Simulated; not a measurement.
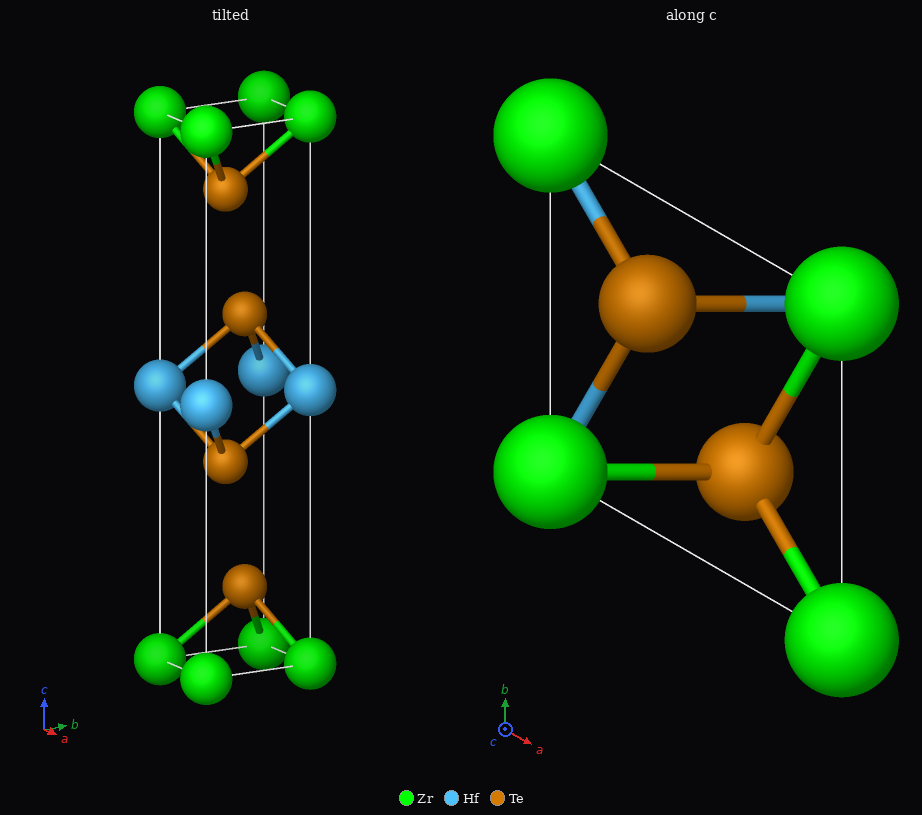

This ball-and-stick model is shown slightly off an axis and along the c axis. The box is the conventional unit cell; atoms on or close to its faces, edges and corners are drawn wherever they repeat. Cell: a = 3.97 Å, b = 3.97 Å, c = 14.25 Å, α = 90.00°, β = 90.00°, γ = 120.00°.

The structure comes from a structure type filled with these elements by a generator (whether the compound takes this form wasn't checked). Earlier steps of the study, as a rule a relaxation of our own, may have changed the cell and positions, so they can lie some per cent off the listed ones. An electronic-structure calculation with the program was run on it.

Characterise what is shown.

Answer. It has the composition HfZrTe$_{4}$. Its lattice is primitive hexagonal, its space group P-3m1 (No. 164). Cell content 1 Hf, 1 Zr, 4 Te; Z = 1. The neighbours of Zr are six Te in an octahedral arrangement at about 2.9 Å. About every Hf there are six Te in an octahedral arrangement at about 2.9 Å. Te takes two kinds of site: 2d with three Zr in a trigonal pyramidal arrangement at about 2.9 Å; 2d with three Hf in a trigonal pyramidal arrangement at about 2.9 Å. The contacts within bonding distance build ZrTe2 and HfTe2 layers parallel to (001).

Calculation details: DFT PBE, scalar-relativistic, plane waves, PAW; E_cut = 420 eV, a 12×12×4 grid in reciprocal space, Gaussian smearing of 0.1 eV, no spin polarisation.

Does it come out as a metal, or with a gap?

Answer. No gap: in this calculation bands cross the Fermi level.

What net charge does each kind of atom have (Bader)?

Answer. Hf +1.69 e; Zr +1.62 e; Te -0.83 e.

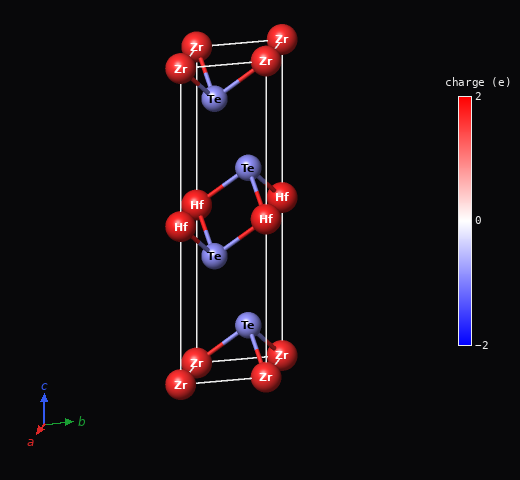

The atoms coloured by those charges. The run's cell of 6 atoms is drawn.

Does this geometry sit at a stationary point of the energy?

Answer. Yes. All forces vanish to within 0.01 eV/Å. The pressure is 0.0 GPa, close to zero.

The PBE single point behind this (6 atoms in its input) took 90 s on 4 threads of Arm Neoverse N1, with a peak memory of 1.4 GiB. Launch command: `dft run input.yaml --threads 4 --pin off --max-ram 8192MiB --backend cpu --events-out ev --progress --plain --runs-dir out`. The host was shared with other jobs. The program was a development build.
